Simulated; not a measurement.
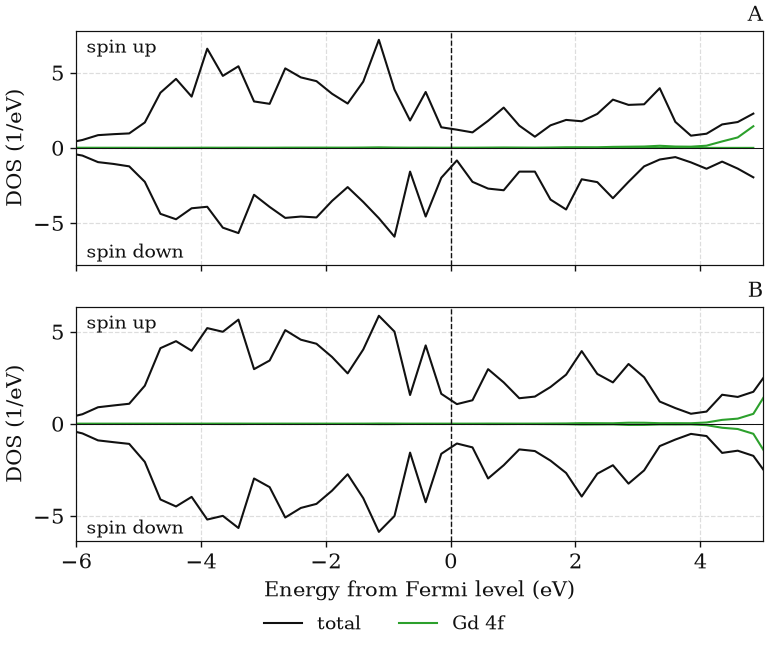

Spin-resolved densities of states of GdRh₂, space group Fd-3m (No. 227), 6 atoms in the cell, a structure borrowed from another compound, in two magnetic states on the same cell (spin down negative; each from its own Fermi level). Computed with an electronic-structure code: DFT with r2SCAN, PAW plane waves, U = 7.6 eV, J = 0.66 eV on Gd f, spin-polarised, 6×6×6 k mesh, 500 eV cutoff, Methfessel-Paxton smearing of 0.049 eV.

Question: Which panel is which state: ferromagnetic and antiferromagnetic?

Answer: A is ferromagnetic (net moment 14.4 μB, local moments 15.4 μB in all, metal); B is antiferromagnetic (net moment 0.0 μB, local moments 14.6 μB in all, metal). Unequal spin channels mark a net moment; equal ones mean that moments cancel or are absent.

Question: Which of these states is lowest in energy?

Answer: The ferromagnetic one; the antiferromagnetic state lies 10 meV an atom higher. Other orders weren't compared here.

The structure was built from a prototype or by substitution, so it need not be a known phase. Spin-orbit coupling is left out, which matters for Gd.

Timing: of two timed runs behind this (inputs of 6 atoms), the shorter took 1.7 min of wall time and the longer 3.8 min, on one thread (processor not recorded). The program was a development build.
